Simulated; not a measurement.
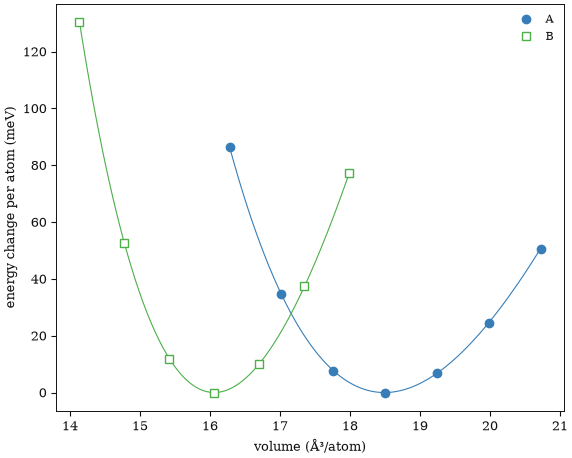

The figure compares two calculations of the energy against volume, each curve from its own zero. The first is for Ag, space group P6_3/mmc (No. 194).

The cell holds 2 atoms.

Calculation: plane-wave DFT, scalar-relativistic PAW made under PBE with cores redone for the functional, no dispersion; the given relaxed cell is scaled uniformly, energy at zero smearing counts from the unscaled cell, pressure at the given Fermi-Dirac smearing is positive in compression. Level: LDA, no spin polarisation.

wave cutoff 420 eV; smearing width 0.1 eV; k mesh 14×14×8.

In the second, the level changes from LDA to revPBE, each curve being scaled from that level's own relaxed cell.

Question: Which of A and B is the second calculation, and what did the change do?

Answer: A. The equilibrium volume rises from 16.06 to 18.49 Å³/atom (+15 %) and the bulk modulus falls from 137 to 78 GPa (−43 %). As usual, the local density approximation binds more tightly than this gradient-corrected functional.

V0 and the bulk modulus come from third-order Birch–Murnaghan fits.

Cost: 14 timed runs behind this (inputs of 2 atoms) took 0.81 to 2.7 s of wall time each (median 1.5 s), on 2 threads (processor not recorded). The program was a development build.
